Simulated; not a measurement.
WS2: single-point calculation (part 2 of 2)

WS2 (R-3m, 6 atoms in the cell); DFT PBE+U, scalar-relativistic, plane waves, PAW, Ueff = 7 eV on W atom 1 d; Ueff = 7 eV on W atom 4 d, spin-polarised; cutoff 420 eV, 6×6×6 k-mesh, Gaussian smearing of 0.05 eV, collinear spins. The structure was built on a prototype by a generator; it need not be a known phase. It belongs to a series of runs on one base structure; here: natural orbitals of the symmetric run, filled by rank.

Geometry of the input (Å; fractional positions):
```
1.8439  -1.0646  11.1498
-1.8439  -1.0646  11.1498
0.0000  -4.2584  11.1498
W  0.0000  0.0000  0.0000
S  0.2520  0.2520  0.8740
S  0.7480  0.7480  0.6260
W  -0.0000  -0.0000  0.5000
S  0.2520  0.2520  0.3740
S  0.7480  0.7480  0.1260
```

## What the program printed, continued
```
SCF iter   1: F=—  HF=-24366.770945 eV  |F-HF|=—  |Δ(HF+E_count)|=         —  Δρ=5.29e-2 (↑5.29e-2 ↓5.29e-2)  dr2=1.66e1  dr2_m=1.22e0  M=0.000 μB ∫|m|=4.062 μB  β_m=0.30  ethr=3.10e-3  ⟨swp⟩=6.1  Hψ=5051  notcnv=0  defer=1
preconditioner: auto → Resta (q_TF=auto, 2.338 Å⁻¹)  ε∞=4.6  [insulator: Δε(μ)=3.485 eV  Ē_g=10.178 eV  σ=0.050 eV  W_gap=1.00  n_scr=32 (ndim 8)  ℏωp=19.4 eV  f_vac=0.012  D(μ)=0.00/eV (n_scr^D=0)  ε∞_Penn≈4.6]
spin=Collinear: Resta preconditioning applied to the charge; magnetization (m = ρ↑ − ρ↓) channel mixes plain (no charge-response kernel on spin).
SCF iter   2: F=—  HF=-24363.635682 eV  |F-HF|=—  |Δ(HF+E_count)|=    3.14e0  Δρ=3.41e-2 (↑3.41e-2 ↓3.41e-2)  dr2=5.18e0  dr2_m=5.92e-1  M=0.000 μB ∫|m|=4.111 μB  β_m=0.30  ethr=3.10e-3  ⟨swp⟩=3.1  Hψ=2320  notcnv=0  defer=82
SCF iter   3: F=—  HF=-24362.546618 eV  |F-HF|=—  |Δ(HF+E_count)|=    1.09e0  Δρ=1.78e-2 (↑1.78e-2 ↓1.78e-2)  dr2=3.83e-1  dr2_m=2.74e-1  M=0.000 μB ∫|m|=4.169 μB  β_m=1.00  ethr=3.10e-3  ⟨swp⟩=3.6  Hψ=2239  notcnv=0  defer=100
SCF iter   4: F=—  HF=-24362.878723 eV  |F-HF|=—  |Δ(HF+E_count)|=   3.32e-1  Δρ=7.15e-3 (↑7.15e-3 ↓7.15e-3)  dr2=4.78e-1  dr2_m=3.78e-3  M=0.000 μB ∫|m|=4.221 μB  β_m=0.30  ethr=7.36e-4  ⟨swp⟩=3.1  Hψ=2450  notcnv=0  defer=93
SCF iter   5: F=—  HF=-24362.780449 eV  |F-HF|=—  |Δ(HF+E_count)|=   9.83e-2  Δρ=1.89e-3 (↑1.89e-3 ↓1.89e-3)  dr2=1.00e-2  dr2_m=1.90e-3  M=0.000 μB ∫|m|=4.241 μB  β_m=1.00  ethr=7.36e-4  ⟨swp⟩=3.1  Hψ=1860  notcnv=0  defer=93
SCF iter   6: F=—  HF=-24362.788602 eV  |F-HF|=—  |Δ(HF+E_count)|=   8.15e-3  Δρ=1.09e-3 (↑1.09e-3 ↓1.09e-3)  dr2=1.27e-2  dr2_m=6.08e-5  M=0.000 μB ∫|m|=4.255 μB  β_m=0.30  ethr=1.93e-5  ⟨swp⟩=2.1  Hψ=2272  notcnv=0  defer=93
SCF iter   7: F=—  HF=-24362.787696 eV  |F-HF|=—  |Δ(HF+E_count)|=   9.06e-4  Δρ=3.41e-4 (↑3.41e-4 ↓3.41e-4)  dr2=6.57e-4  dr2_m=3.40e-5  M=0.000 μB ∫|m|=4.259 μB  β_m=1.00  ethr=1.93e-5  ⟨swp⟩=2.0  Hψ=1681  notcnv=0  defer=93
SCF iter   8: F=—  HF=-24362.788577 eV  |F-HF|=—  |Δ(HF+E_count)|=   8.81e-4  Δρ=9.74e-5 (↑9.74e-5 ↓9.74e-5)  dr2=4.94e-5  dr2_m=2.19e-6  M=0.000 μB ∫|m|=4.263 μB  β_m=1.00  ethr=1.26e-6  ⟨swp⟩=2.0  Hψ=1445  notcnv=0  defer=93
SCF iter   9: F=—  HF=-24362.788972 eV  |F-HF|=—  |Δ(HF+E_count)|=   3.95e-4  Δρ=4.14e-5 (↑4.14e-5 ↓4.14e-5)  dr2=4.71e-6  dr2_m=2.00e-7  M=0.000 μB ∫|m|=4.264 μB  β_m=0.30  ethr=9.50e-8  ⟨swp⟩=2.0  Hψ=1804  notcnv=0  defer=93
Mixer restart at iter 9: flushing history
spin-set hold released at iteration 9 (site moments contracting): the magnetisation degrees of freedom join the quasi-Newton model from the next iteration; the mixer history was flushed
SCF iter  10: F=—  HF=-24362.789158 eV  |F-HF|=—  |Δ(HF+E_count)|=   1.86e-4  Δρ=3.08e-5 (↑3.08e-5 ↓3.08e-5)  dr2=2.86e-6  dr2_m=1.20e-7  M=0.000 μB ∫|m|=4.264 μB  β_m=0.65  ethr=9.05e-9  ⟨swp⟩=2.0  Hψ=1684  notcnv=0  defer=93
SCF iter  11: F=—  HF=-24362.789345 eV  |F-HF|=—  |Δ(HF+E_count)|=   1.87e-4  Δρ=7.14e-6 (↑7.14e-6 ↓7.14e-6)  dr2=2.81e-7  dr2_m=2.60e-8  M=0.000 μB ∫|m|=4.264 μB  β_m=0.65  ethr=5.49e-9  ⟨swp⟩=2.0  Hψ=1827  notcnv=0  defer=93
Mixer restart at iter 11: flushing history
SCF iter  12: F=—  HF=-24362.793144 eV  |F-HF|=—  |Δ(HF+E_count)|=         —  Δρ=1.09e-5 (↑1.09e-5 ↓1.09e-5)  dr2=1.24e-6  dr2_m=2.44e-8  M=0.000 μB ∫|m|=4.264 μB  β_m=0.65  ethr=5.41e-10  ⟨swp⟩=2.2  Hψ=1504  notcnv=0  defer=93
SCF iter  13: F=—  HF=-24366.191993 eV  |F-HF|=—  |Δ(HF+E_count)|=    3.40e0  Δρ=9.70e-3 (↑9.70e-3 ↓9.70e-3)  dr2=1.03e0  dr2_m=2.88e-3  M=0.000 μB ∫|m|=4.369 μB  β_m=0.03  ethr=5.41e-10  ⟨swp⟩=7.2  Hψ=6370  notcnv=0  defer=93
SCF iter  14: F=—  HF=-24366.235126 eV  |F-HF|=—  |Δ(HF+E_count)|=   4.31e-2  Δρ=9.44e-3 (↑9.44e-3 ↓9.44e-3)  dr2=9.70e-1  dr2_m=2.81e-3  M=0.000 μB ∫|m|=4.373 μB  β_m=0.03  ethr=5.41e-10  ⟨swp⟩=4.7  Hψ=4032  notcnv=0  defer=71
SCF iter  15: F=—  HF=-24366.167276 eV  |F-HF|=—  |Δ(HF+E_count)|=   6.78e-2  Δρ=7.79e-3 (↑7.79e-3 ↓7.79e-3)  dr2=6.50e-1  dr2_m=2.14e-3  M=0.000 μB ∫|m|=4.378 μB  β_m=0.04  ethr=5.41e-10  ⟨swp⟩=6.0  Hψ=4326  notcnv=0  defer=71
SCF iter  16: F=—  HF=-24366.105290 eV  |F-HF|=—  |Δ(HF+E_count)|=   6.20e-2  Δρ=5.78e-3 (↑5.78e-3 ↓5.78e-3)  dr2=3.45e-1  dr2_m=1.45e-3  M=0.000 μB ∫|m|=4.383 μB  β_m=0.09  ethr=5.41e-10  ⟨swp⟩=6.2  Hψ=4654  notcnv=0  defer=71
SCF iter  17: F=—  HF=-24366.229412 eV  |F-HF|=—  |Δ(HF+E_count)|=   1.24e-1  Δρ=1.70e-3 (↑1.70e-3 ↓1.70e-3)  dr2=8.50e-3  dr2_m=6.79e-4  M=0.000 μB ∫|m|=4.400 μB  β_m=0.18  ethr=5.41e-10  ⟨swp⟩=6.4  Hψ=5245  notcnv=0  defer=71
SCF iter  18: F=—  HF=-24366.727800 eV  |F-HF|=—  |Δ(HF+E_count)|=   4.98e-1  Δρ=1.96e-3 (↑1.96e-3 ↓1.96e-3)  dr2=1.23e-2  dr2_m=6.24e-4  M=0.000 μB ∫|m|=4.491 μB  β_m=0.51  ethr=5.41e-10  ⟨swp⟩=6.1  Hψ=5097  notcnv=0  defer=71
SCF iter  19: F=—  HF=-24367.070031 eV  |F-HF|=—  |Δ(HF+E_count)|=   3.42e-1  Δρ=1.32e-3 (↑1.32e-3 ↓1.32e-3)  dr2=5.47e-3  dr2_m=2.76e-4  M=0.000 μB ∫|m|=4.681 μB  β_m=0.74  ethr=5.41e-10  ⟨swp⟩=6.4  Hψ=5530  notcnv=0  defer=75
SCF iter  20: F=—  HF=-24367.069780 eV  |F-HF|=—  |Δ(HF+E_count)|=   2.51e-4  Δρ=2.07e-4 (↑2.07e-4 ↓2.07e-4)  dr2=1.50e-4  dr2_m=9.75e-6  M=0.000 μB ∫|m|=4.737 μB  β_m=0.86  ethr=5.41e-10  ⟨swp⟩=5.3  Hψ=4059  notcnv=0  defer=78
SCF iter  21: F=—  HF=-24367.069832 eV  |F-HF|=—  |Δ(HF+E_count)|=   5.21e-5  Δρ=7.00e-5 (↑7.00e-5 ↓7.00e-5)  dr2=6.22e-6  dr2_m=3.25e-6  M=0.000 μB ∫|m|=4.743 μB  β_m=0.93  ethr=5.41e-10  ⟨swp⟩=5.0  Hψ=3494  notcnv=0  defer=78
SCF iter  22: F=—  HF=-24367.069857 eV  |F-HF|=—  |Δ(HF+E_count)|=   2.46e-5  Δρ=2.24e-5 (↑2.24e-5 ↓2.24e-5)  dr2=2.34e-7  dr2_m=5.35e-7  M=0.000 μB ∫|m|=4.748 μB  β_m=0.97  ethr=5.41e-10  ⟨swp⟩=3.2  Hψ=2424  notcnv=0  defer=78
SCF iter  23: F=—  HF=-24367.069860 eV  |F-HF|=—  |Δ(HF+E_count)|=   3.35e-6  Δρ=7.24e-6 (↑7.24e-6 ↓7.24e-6)  dr2=2.19e-8  dr2_m=5.70e-8  M=0.000 μB ∫|m|=4.751 μB  β_m=0.98  ethr=1.92e-10  ⟨swp⟩=17.7  Hψ=8924  notcnv=0
SCF iter  24: F=-24367.069860 eV  HF=-24367.069860 eV  |F-HF|=4.13e-9  |Δ(HF+E_count)|=   3.84e-7  Δρ=1.62e-6 (↑1.62e-6 ↓1.62e-6)  dr2=8.78e-9  dr2_m=1.84e-9  M=0.000 μB ∫|m|=4.752 μB  ethr=4.22e-11  ⟨swp⟩=9.1  Hψ=6757  notcnv=0
SCF 1 converged in 24 iterations: F = -24367.069860 eV  dr2 = 8.78e-9
  greatest PAW one-centre occupation: 1.000 electrons in one spin orbital (limit 2), on the W atom at site 3 (counted from 0), in its partial waves of l = 0
SCF converged after 24 iterations
Magnetization: 0.0000 μB (26.0000 up, 26.0000 down)
Absolute magnetization: 4.7539 μB (∫|ρ↑−ρ↓|, with the PAW one-centre terms)
Spin contamination: 2.1039 ħ² per cell (⟨S²⟩ above its minimum at these occupations)
Per-site moments (μB) at R_I (Å): [(1.511908230006069, 1.0422319884038322), (0.07100071758695094, 1.0422319884038322), (-0.07100071758695116, 1.0422319884038322), (-1.511908230006069, 1.042231988403832), (-0.07100071758695083, 1.0422319884038322), (0.0710007175869512, 1.042231988403832)]
Free energy (F): -24367.069860 eV
Harris-Foulkes:  -24367.069860 eV  (|F-HF|=4.13e-9)
Internal energy: -24367.069860 eV  (E = F + TS)
E sigma→0 (E₀):  -24367.069860 eV
Fermi energy:    9.062156 eV
--- Per-component energies (eV) ---
  E_band       = -529.639491
  E_kinetic    = 1318.858004
  E_local      = -3368.844017  (includes V_loc(G=0)·N_el)
  E_nonlocal   = 116.574315
  E_hartree    = 1252.539363
  E_xc         = -917.795165
  E_vxc        = -821.065379  (∫ρ·V_xc dr)
  E_hubbard    = 9.545297  (on-site DFT+U / exact-exchange correction)
  E_vhub       = -10.274149  (the Hubbard potential's part of the band-sum identity)
  E_paw        = -19526.318094  (= ΣΔE_a)
  E_vpaw       = -269.970685  (= ΣTr[D̂ρ^β])
  E_aug_tail   = -0.000105  (compensation charges beyond the density's cutoff)
  E_ewald      = -3251.629459
  E_smearing   = -0.000000  (= −TS)
  E_closure    = -0.000000  (closes the sum)
  Σ components = -24367.069860   (vs F -24367.069860, Δ=0.00e0)
--- Specified on-site occupations, and those of the state reported ---
  electrons in the specified blocks: 4.2000 specified, 8.3899 found
  site 0 (l=d) ↑: largest change of an orbital's occupation 0.5101; electrons 2.0000 specified, 3.1642 found; spectral distance 0.7284
  site 3 (l=d) ↓: largest change of an orbital's occupation 0.5101; electrons 2.0000 specified, 3.1642 found; spectral distance 0.7284
  site 0 (l=d) ↓: largest change of an orbital's occupation 0.3646; electrons 0.1000 specified, 1.0307 found; spectral distance 0.5288
  site 3 (l=d) ↑: largest change of an orbital's occupation 0.3646; electrons 0.1000 specified, 1.0307 found; spectral distance 0.5288
--- Forces (eV/Å), atoms counted from 1 ---
  atom   1  W      0.00000000    -0.00000000     0.00000000
  atom   2  S      0.00000000    -0.00000000     0.14288080
  atom   3  S     -0.00000000     0.00000000    -0.14288080
  atom   4  W      0.00000000     0.00000000     0.00000000
  atom   5  S      0.00000000    -0.00000000     0.14288080
  atom   6  S     -0.00000000     0.00000000    -0.14288080
  max |Σ_I F_I| component: 2.10e-30 eV/Å
--- Stress (GPa, compression-positive) ---
       -0.545274      -0.000000       0.000000
       -0.000000      -0.545274      -0.000000
        0.000000      -0.000000       2.906728
  P = ⅓ Tr σ = 0.6054 GPa (6.054 kbar)
--- Band table (eV; the first three rows and the last of 64) ---
  k-point 0 ↑: bands = ["-67.1883", "-66.3221", "-31.7318", "-31.3401", "-31.3401", "-30.8280", "-30.0340", "-30.0340", "-5.4680", "-5.1637", "-3.9789", "-3.4743", "2.7056", "2.7056", "3.4004", "4.3900", "4.3900", "4.7882", "4.7882", "4.8788", "6.1492", "7.4051", "7.4051", "7.6278", "7.6278", "8.2446", "9.9299", "10.9540", "11.1115", "11.1115", "11.8684", "11.8684", "13.0306", "13.0306"]
  k-point 1 ↑: bands = ["-67.1885", "-66.3221", "-31.7296", "-31.3557", "-31.3441", "-30.8253", "-30.0498", "-30.0378", "-5.1723", "-4.8872", "-3.9537", "-3.5444", "2.2420", "3.0555", "3.6969", "4.1354", "4.1980", "4.4866", "4.8653", "4.8686", "6.3085", "6.7306", "6.8986", "7.0524", "7.6621", "8.0346", "10.3969", "10.8145", "11.0347", "11.5888", "11.6562", "11.7962", "12.3530", "12.7155"]
  k-point 2 ↑: bands = ["-67.1887", "-66.3206", "-31.7249", "-31.3874", "-31.3518", "-30.8205", "-30.0824", "-30.0457", "-4.4740", "-4.2891", "-3.8706", "-3.6765", "1.3422", "3.4156", "3.7646", "3.8358", "4.3066", "4.3872", "4.8904", "5.0243", "5.5148", "6.0731", "6.4719", "6.9193", "7.1930", "7.2076", "10.3102", "10.5196", "11.3934", "11.5457", "12.3308", "12.3462", "12.4308", "12.9858"]
  k-point 31 ↓: bands = ["-67.1883", "-66.3221", "-31.7318", "-31.3401", "-31.3401", "-30.8280", "-30.0340", "-30.0340", "-5.3721", "-5.3015", "-3.7504", "-3.6665", "2.7056", "2.7056", "3.8082", "4.0949", "4.3934", "4.3934", "4.7826", "4.7826", "7.2601", "7.4080", "7.4887", "7.4887", "7.5436", "7.5436", "9.9437", "10.9278", "11.1157", "11.1157", "11.8732", "11.8732", "13.0153", "13.0153"]
Occupation matrices written to [file]
--- Löwdin populations: 6 sites ---
  site symbol       q [e]    m [muB]
     0      W     12.8864     2.2007
     1      S      6.4621     0.1147
     2      S      6.4621    -0.1147
     3      W     12.8864    -2.2007
     4      S      6.4621    -0.1147
     5      S      6.4621     0.1147
  spilling = 0.007286 (of n_electrons = 52.000000)
--- Occupation matrices: 2 shells (run DFT+U table (all-electron-ortho-atomic); ε = 6.21e-3) ---
  W0 d_5D: site group D3d (-3m)
  W0 d_5D up     Tr n = 3.1642  λ = 0.141 0.528 0.528 0.984 0.984  [z2 1.00 (T2g 1.00) A1g(1.00) | 2× xz 0.30 (Eg 0.99) Eg(1.00) | 2× x2-y2 0.30 (T2g 0.99) Eg(1.00)]
  W0 d_5D dn     Tr n = 1.0307  λ = 0.082 0.082 0.097 0.385 0.385  [2× x2-y2 0.31 (T2g 1.00) Eg(1.00) | z2 1.00 (T2g 1.00) A1g(1.00) | 2× xz 0.31 (Eg 1.00) Eg(1.00)]
  specified occupation → W0 d_5D up: matrix, ‖Δ‖_F = 0.7317, Tr Δ = -1.1642, displaced = 0.5821, d_λ = 0.7284; orbital distance = 0.1055
  specified occupation → W0 d_5D dn: matrix, ‖Δ‖_F = 0.5288, Tr Δ = -0.9307, displaced = 0.4654, d_λ = 0.5288; orbital distance = 0.0000
  W3 d_5D: site group D3d (-3m)
  W3 d_5D up     Tr n = 1.0307  λ = 0.082 0.082 0.097 0.385 0.385  [2× x2-y2 0.31 (T2g 1.00) Eg(1.00) | z2 1.00 (T2g 1.00) A1g(1.00) | 2× xz 0.31 (Eg 1.00) Eg(1.00)]
  W3 d_5D dn     Tr n = 3.1642  λ = 0.141 0.528 0.528 0.984 0.984  [z2 1.00 (T2g 1.00) A1g(1.00) | 2× xz 0.30 (Eg 0.99) Eg(1.00) | 2× x2-y2 0.30 (T2g 0.99) Eg(1.00)]
  specified occupation → W3 d_5D up: matrix, ‖Δ‖_F = 0.5288, Tr Δ = -0.9307, displaced = 0.4654, d_λ = 0.5288; orbital distance = 0.0000
  specified occupation → W3 d_5D dn: matrix, ‖Δ‖_F = 0.7317, Tr Δ = -1.1642, displaced = 0.5821, d_λ = 0.7284; orbital distance = 0.1055
  Tr n, λ and their labels are of the run-group-symmetrised matrices; stabiliser: 24 of 48 elements of G0×{1,Θ} (closed), max defect 2.1e-15 at τ = 1.3e-3
```

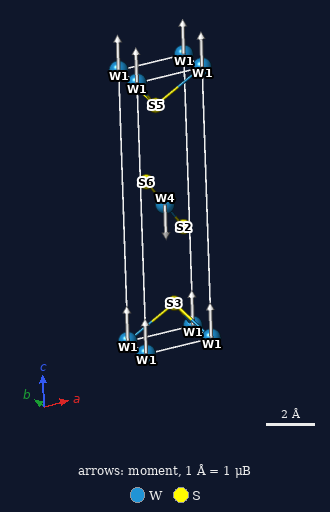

Fig. 1: Magnetic moments of the sites as white arrows (ball-and-stick view of the reduced cell, seen slightly off an axis; atoms are numbered from 1 in the order of the input); small moments hardly show. The run is collinear, so the axis drawn is arbitrary. Site moments: W1 (1.51 μB); W4 (−1.51 μB); S6 (0.07 μB); S3 (−0.07 μB); S2 (0.07 μB); S5 (−0.07 μB). They are counted near the atoms and needn't add up to the moment of the cell.

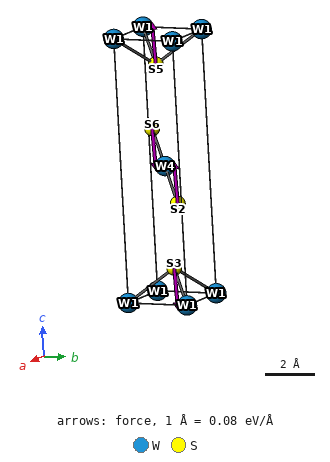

Fig. 2: Forces on the atoms as pink arrows (ball-and-stick view of the reduced cell, seen slightly off an axis; atoms are numbered from 1 in the order of the input). The largest act on all 4 S atoms (0.14 eV/Å). The geometry is not a stationary point of this energy.

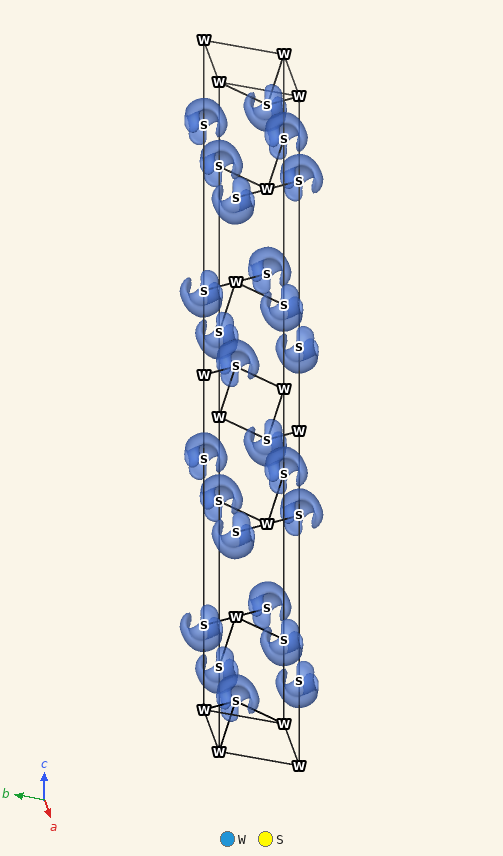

Fig. 3: Isosurface of the electron localisation function at 0.85 (blue), seen at an oblique angle. Only the valence region is drawn (cores and ρ < 0.01 e/Å³ removed). Sticks mark near contacts. The outline is the cell set on symmetry axes of the magnetic structure. Values along some short contacts: W–S (2.53 Å): the ELF is about 0.50 at the midpoint. In a PAW calculation such maps are meaningful between the atoms, not at the nuclei.

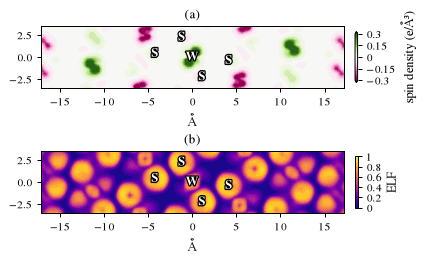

Fig. 4: (a) magnetisation density (up minus down); (b) electron localisation function on the (111) plane of the conventional cell of the magnetic structure. Atoms in the plane: W and S. W–S (2.53 Å): the ELF is about 0.50 at the midpoint. The strong features right at W lie inside the PAW spheres (semicore, d or f shells) and say nothing about bonding. The cell of the calculation (6 atoms) carries 0.0 μB net.

Time and hardware: the run behind this (6 atoms in its input) took 9.9 s of wall time on 4 threads of Arm Neoverse V2, with a peak memory of 1.1 GiB. Command: `dft run input.yaml --threads 4 --pin off --max-ram 6144MiB --backend cpu --events-out ev --progress --plain --runs-dir out`. The host was shared, and the program was a development build.
